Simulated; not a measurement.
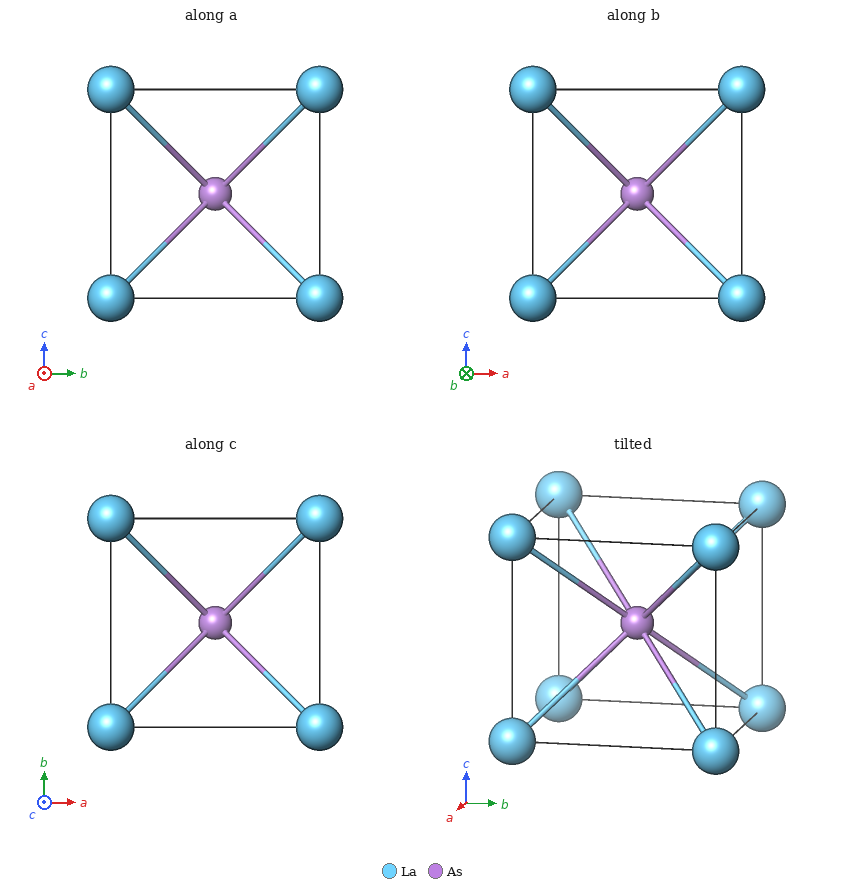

Ball-and-stick representation of a periodic structure, projected along the a axis, along the b axis, along the c axis and slightly off an axis. Atoms at the boundary of the conventional unit cell (the box) are drawn once for each face, edge or corner they touch.

Lattice parameters: a = 3.6658 Å, b = 3.6658 Å, c = 3.6658 Å, α = 90.000°, β = 90.000°, γ = 90.000°.

**Give the atomic positions as a CIF in P1 with every atom of the cell.**

```cif
data_structure
_symmetry_space_group_name_H-M 'P 1'
_symmetry_Int_Tables_number 1
_cell_length_a 3.6658
_cell_length_b 3.6658
_cell_length_c 3.6658
_cell_angle_alpha 90.000
_cell_angle_beta 90.000
_cell_angle_gamma 90.000
_cell_volume 49.26
loop_
_atom_site_label
_atom_site_type_symbol
_atom_site_fract_x
_atom_site_fract_y
_atom_site_fract_z
_atom_site_occupancy
La1 La 0.0000 0.0000 0.0000 1
As1 As 0.5000 0.5000 0.5000 1
```

The cell started as a structure type filled with these elements by a generator (whether the compound takes this form wasn't checked). The cell was then set to another volume. The program was used for an electronic-structure calculation on it.

The PBEsol single point behind this (2 atoms in its input) needed 1.1 s on 4 threads (processor not recorded). The program was a development build.
